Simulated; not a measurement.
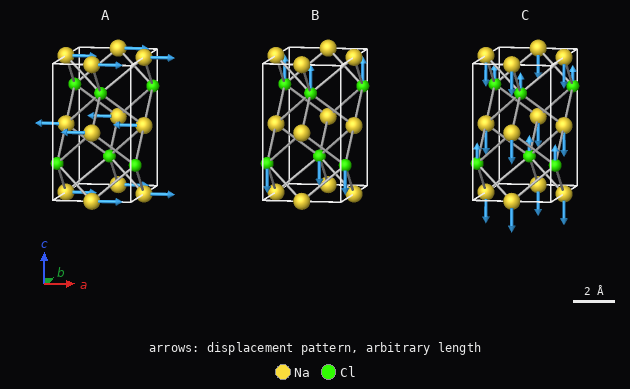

Modes of solid NaCl (a generated structure), space group Cmcm (No. 63), at the zone centre. The blue arrows are the displacements of the atoms (eigenvector over the root of the mass), of arbitrary overall length and sign. The picture is a ball-and-stick view of the conventional cell (2 times the calculation's cell), seen slightly off an axis. Lengths and directions refer to the drawn axes.

These are results of DFT PBE, scalar-relativistic, plane waves, PAW, not measurements.

Frequencies are those without the non-analytic (LO–TO) term.

Q: Give the symmetry species and the selection rules of each.

A: A is A_u, silent by symmetry (neither infrared- nor Raman-active) (107 cm⁻¹). B is B₃g, Raman-active by symmetry (169 cm⁻¹). C is B₁u, infrared-active by symmetry (155 cm⁻¹). The crystal has a centre of inversion, so no mode is both.

Run time: the PBE phonon run behind this took 4.6 min (wall time) on one thread of Intel Xeon Platinum 8488C (Sapphire Rapids), with a peak memory of 1.2 GiB. The host was shared, and the program was a development build.
